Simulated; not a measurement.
Given this structure:

```cif
data_structure
_symmetry_space_group_name_H-M 'P 1'
_symmetry_Int_Tables_number 1
_cell_length_a 6.3860
_cell_length_b 6.4499
_cell_length_c 6.3860
_cell_angle_alpha 90.000
_cell_angle_beta 90.000
_cell_angle_gamma 90.000
_cell_volume 263.03
loop_
_atom_site_label
_atom_site_type_symbol
_atom_site_fract_x
_atom_site_fract_y
_atom_site_fract_z
_atom_site_occupancy
Eu1 Eu 0.50000 0.00000 0.00000 1
Eu2 Eu 0.00000 0.50000 0.00000 1
Eu3 Eu 0.00000 0.00000 0.50000 1
Eu4 Eu 0.50000 0.50000 0.50000 1
Te1 Te 0.00000 0.00000 0.00000 1
Te2 Te 0.50000 0.50000 0.00000 1
Te3 Te 0.50000 0.00000 0.50000 1
Te4 Te 0.00000 0.50000 0.50000 1
```

Q: What does this file describe?

A: The solid is EuTe. Strictly the space group is I4/mmm (No. 139, within 0.01 Å). It is a distorted form of a face-centred cubic structure, space group Fm-3m (No. 225) within 0.25 Å: rock salt (NaCl type). With Z = 4, the cell contains 4 Eu, 4 Te. Each Eu has six Te in an octahedral arrangement at 3.19 to 3.22 Å. The Te atoms are each bonded to six Eu in an octahedral arrangement at 3.19 to 3.22 Å. The bonds build a three-dimensional framework.

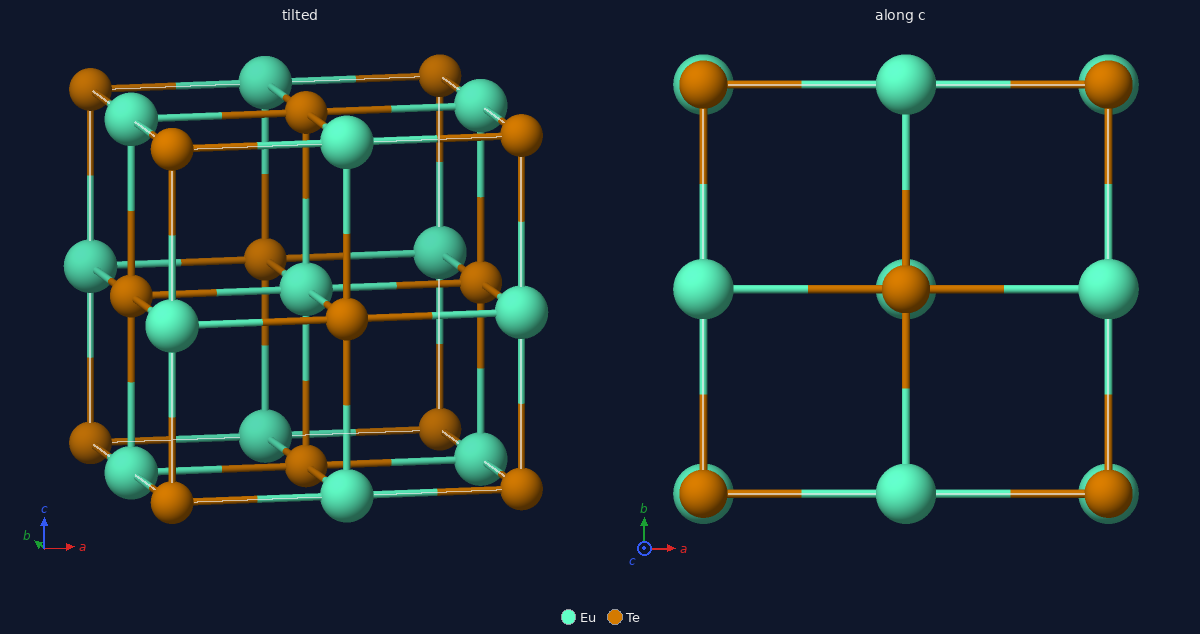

The crystal in a ball-and-stick representation, seen slightly off an axis and along the c axis. The parallelepiped is the drawn cell (a repeat of the simulation cell). Colours: europium green, tellurium orange.

Provenance: a structure type known for this compound. The cell was then strained or its atoms displaced on purpose. The program was used for an electronic-structure calculation on it.

The PBEsol single point behind this (2 atoms in its input) took 4.9 s on 4 threads (processor not recorded). The program was a development build.
